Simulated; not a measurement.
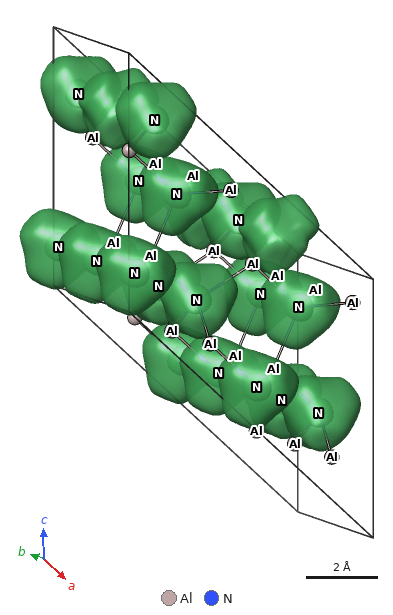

Al₈N₇. Isosurface of the ELF at 0.65 (green), seen slightly off an axis. Only the valence region is drawn (cores and ρ < 0.01 e/Å³ removed). Sticks mark near contacts.

Space group Cm (the run itself found P1); a generated structure, not necessarily the stable one; computed without spin polarisation.

All numbers below come from DFT PBE, scalar-relativistic, plane waves, PAW.

Core electrons are frozen (PAW), and the valence fields are smoothed inside the atomic spheres.

> Where are the electrons localised?

At this value the surface marks out 14 regions on N in which the atom's valence shell and bonds are merged and two pockets between the atoms, centred on no nucleus (multi-centre or interstitial), counted in one cell of 30 atoms. Any copies at cell faces, edges or corners count once. Profiles from the grid: Al–N (1.89 Å): the ELF peaks at about 0.90 between the atoms.

> Does the calculation make it a metal, or give it a gap?

It is gapless in this calculation (a metal or semimetal).

Cost: the PBE single point behind this (15 atoms in its input) took 73 s (wall time) on 4 threads of Intel Xeon at 2.5 GHz (Skylake/Cascade Lake), with a peak memory of 0.97 GiB. The host was shared, so the time is rough. The program was a development build.
